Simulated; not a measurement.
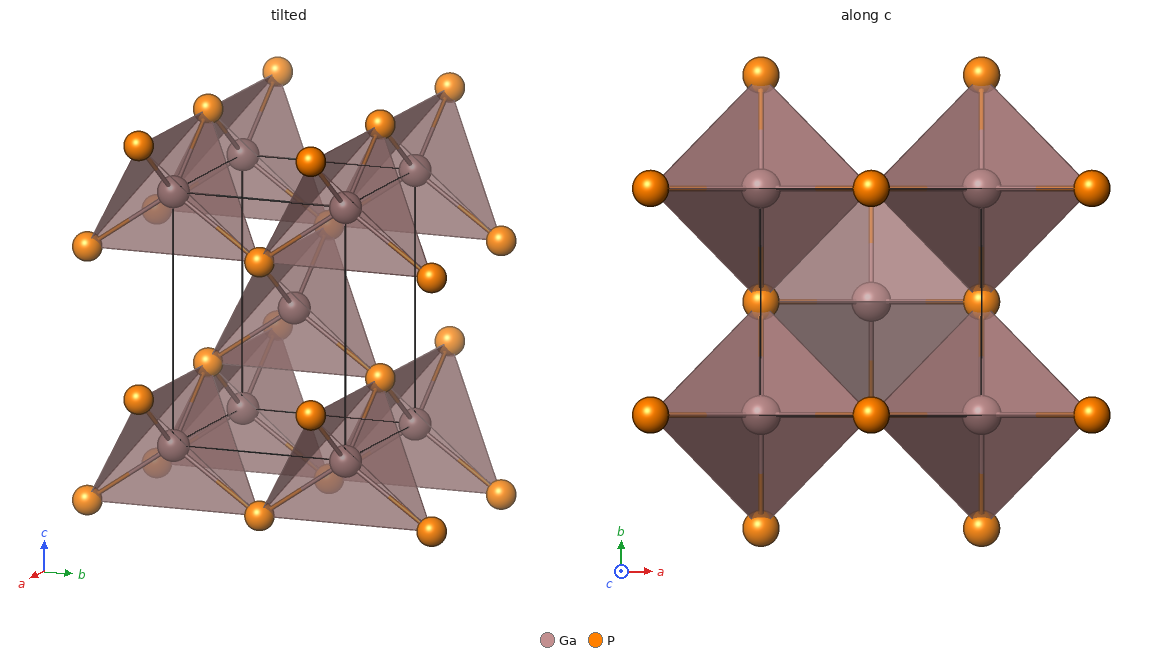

Polyhedral representation of a periodic structure, projected slightly off an axis and along the c axis. Atoms at the boundary of the conventional unit cell (the box) are drawn once for each face, edge or corner they touch. Some neighbours outside the box are added.

GaP, space group Imm2 (No. 44), a = 3.803 Å, b = 3.905 Å, c = 5.451 Å, α = 90.00°, β = 90.00°, γ = 90.00°. Its origin is a structure type filled with these elements by a generator (whether the compound takes this form wasn't checked). The cell was then strained or its atoms displaced on purpose. The program was used for an electronic-structure calculation on it.

This one geometry was computed with an electronic-structure code (DFT, plane waves, PAW) at three levels of theory: PBE, HSE06 and r2SCAN. It was relaxed with r2SCAN and then strained.

**Which level gives the highest pressure at this volume, and what does that say about its equilibrium volume?**

Highest: PBE (2.5 GPa), which points to the largest equilibrium volume. Lowest, with the smallest volume: r2SCAN (0.1 GPa). Levels within 0.5 GPa of each other can't be told apart.

**How does the band gap change with the level of theory?**

PBE: a gap of 1.41 eV, indirect; r2SCAN: a gap of 1.65 eV, indirect; HSE06: a gap of 2.06 eV, indirect.

**Collect the results in a table.**

| level | cutoff (eV) | k-mesh of the run's cell | gap (eV) | pressure (GPa) |
| --- | --- | --- | --- | --- |
| PBE | 420 | 8×8×8 | 1.41 | 2.5 |
| HSE06 | 420 | 6×6×6 | 2.06 | 0.7 |
| r2SCAN | 500 | 8×8×8 | 1.65 | 0.1 |

Gaps are taken on the k-mesh, the band path or extra points of each run.

Wall-clock times with 2 atoms in the input: PBE single point, 2.3 s; r2SCAN single point, 4.8 s; HSE06 single point, 41 s. They ran on 4 threads (processor not recorded). Launch command: `dft run input.yaml --threads 4 --pin off --max-ram 3686MiB --backend cpu --events-out ev --progress --plain --runs-dir out`. This isn't a like-for-like benchmark. The program was a development build.
